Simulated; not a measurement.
System: CaSe, space group P6_3/mmc, 4 atoms in the cell, relaxed with r2SCAN; a = 5.006 Å, c = 5.876 Å (hexagonal axes). Starting point: PBE, built-in PAW set, no spin polarisation, no spin-orbit coupling, 6×6×2 k mesh, 420 eV cutoff, fixed occupations. Many-body step: G0W0 with empty bands 207, screening cutoff 80 eV and frequency treatment contour deformation.

In PBE the smallest gap over these k points is 2.44 eV, with direct gaps of 2.57 eV at Γ, 3.00 eV at K and 3.54 eV at M.

What does G0W0 give?

Answer. Over the k points that were corrected, the smallest gap goes from 2.44 eV in PBE (Γ to K) to 3.61 eV in G0W0 (direct at Γ), a change of +1.17 eV (+48 %). Counted from the valence top, the lowest empty level moves by +1.04 eV at Γ, +1.74 eV at K and +1.90 eV at M; over the 10 points that were corrected the shifts run from +1.04 to +2.00 eV: a spread of 0.96 eV on a mean of 1.66 eV, so one scissor shift doesn't describe this level. Only two empty levels a point were corrected, so a higher one could drop under them. At M two empty levels change order: the one that is lowest in PBE moves by +1.98 eV. The top filled level also moves against the valence top, by −0.08 eV at K. The quasiparticle weight (renormalisation factor) lies between 0.76 and 0.81 for the top filled and first empty levels.

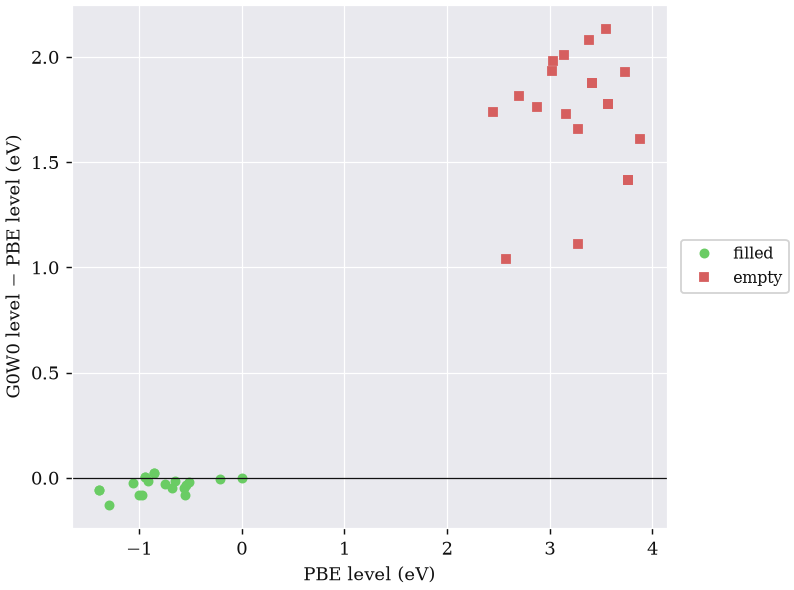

Change of each level from PBE to G0W0 against its PBE energy, both sets counted from their own valence top.

| k point | PBE direct gap (eV) | G0W0 direct gap (eV) |
| --- | --- | --- |
| Γ | 2.57 | 3.61 |
| K | 3.00 | 4.82 |
| M | 3.54 | 5.46 |

The k mesh is coarse (spacing up to 0.53 Å⁻¹), so the values aren't converged. Spin-orbit coupling is left out, which matters for Se. The usual form of CaSe is rocksalt. Bands, cutoffs and mesh are finite, so these values aren't at the basis limit.

The run behind this (4 atoms in its input) needed 2.2 min on 2 threads of Arm Neoverse V1, with a peak memory of 0.61 GiB. Launch command: `dft run input.yaml --threads 2 --pin off --max-ram 3686MiB --backend cpu --events-out ev --progress --plain --runs-dir out`. The host was shared with other jobs. The program was a development build.
